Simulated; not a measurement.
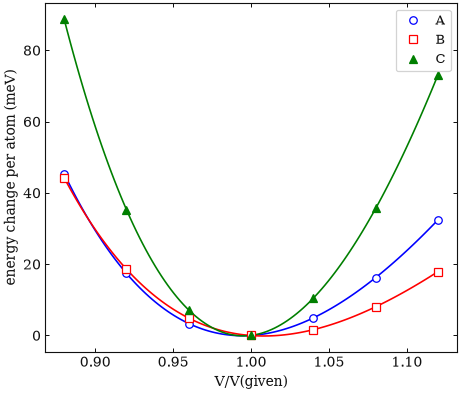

Plotted: energy change per atom against V/V(given), with one curve for each element, for Cd, In and Ti (all in space group Im-3m (No. 229)). The labels are replaced by letters.

How it was computed, with an electronic-structure code: plane-wave DFT, scalar-relativistic PAW made under PBE with cores redone for the functional, no dispersion; the given relaxed cell is scaled uniformly, energy at zero smearing counts from the unscaled cell, pressure at the given Fermi-Dirac smearing is positive in compression. Level: RPBE, no spin polarisation.

| setting | value |
| --- | --- |
| wave cutoff | 420 eV |
| smearing width | 0.1 eV |

### Which letter stands for which compound?

A: In; B: Cd; C: Ti.

Run times: 21 timed runs behind this (RPBE equation of state) took 0.75 to 1.5 s of wall time each (median 1.1 s), on 2 threads (processor not recorded). The program was a development build.
